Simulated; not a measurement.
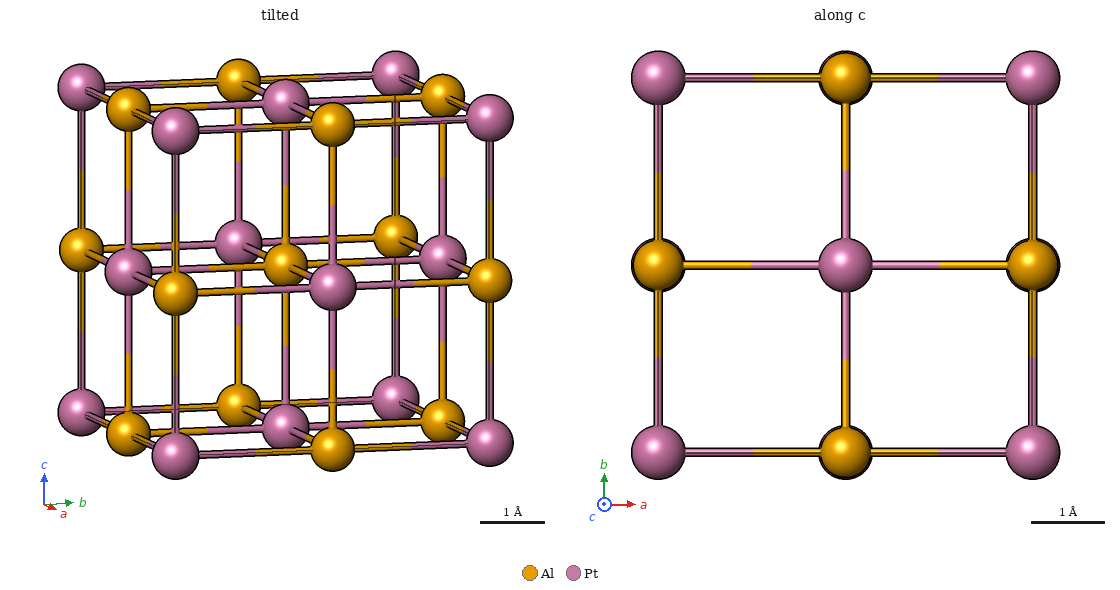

Ball-and-stick representation of a periodic structure, projected slightly off an axis and along the c axis. The lines enclose the conventional unit cell; boundary atoms appear with their images. Cell: a = 5.14 Å, b = 5.14 Å, c = 5.14 Å, α = 90.00°, β = 90.00°, γ = 90.00°.

The structure comes from a structure type filled with these elements by a generator (whether the compound takes this form wasn't checked). Earlier steps of the study, as a rule a relaxation of our own, may have changed the cell and positions, so they can lie some per cent off the listed ones. The program was used for an electronic-structure calculation on it.

Q: Notes on the structure:

A: Its composition is AlPt. It belongs to space group Fm-3m (No. 225) and has a face-centred cubic lattice. This arrangement goes by the name rock salt (NaCl type). In the cell are 4 Al, 4 Pt, which makes 4 formula units. Each Al has six Pt in an octahedral arrangement at about 2.6 Å. About every Pt there are six Al in an octahedral arrangement at about 2.6 Å. The bonds build a three-dimensional framework.

Level of theory: DFT PBE, scalar-relativistic, plane waves, PAW. Settings were plane waves up to 420 eV, k-points about 0.12 Å⁻¹ apart, Gaussian smearing of 0.1 eV, no spin polarisation.

Q: Is it conducting or gapped at this level?

A: A metal: bands cross the Fermi level.

Q: List the Bader charges.

A: Al +1.90 e; Pt -1.90 e.

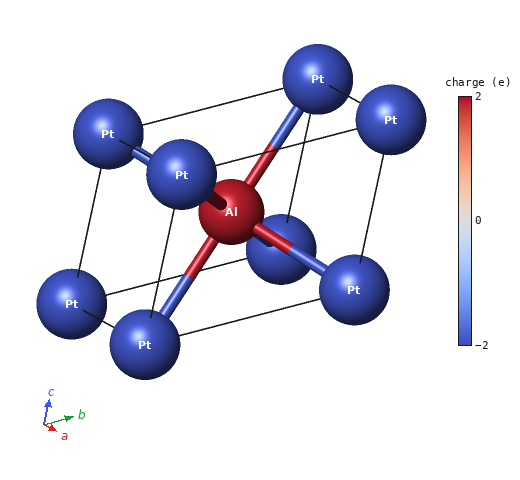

The atoms coloured by those charges. The run's cell of 2 atoms is drawn, so axes and origin can differ from the first picture.

Q: Is the structure in equilibrium?

A: Yes. All forces vanish to within 0.01 eV/Å. The pressure is 0.0 GPa, close to zero.

Run time: the PBE single point behind this (2 atoms in its input) took 54 s of wall time on one thread of Intel Xeon at 2.5 GHz (Skylake/Cascade Lake), with a peak memory of 0.41 GiB. The command was `dft run input.yaml --threads 1 --pin off --max-ram 2560MiB --backend cpu --events-out ev --progress --plain --runs-dir out`. The host was shared, and the program was a development build.
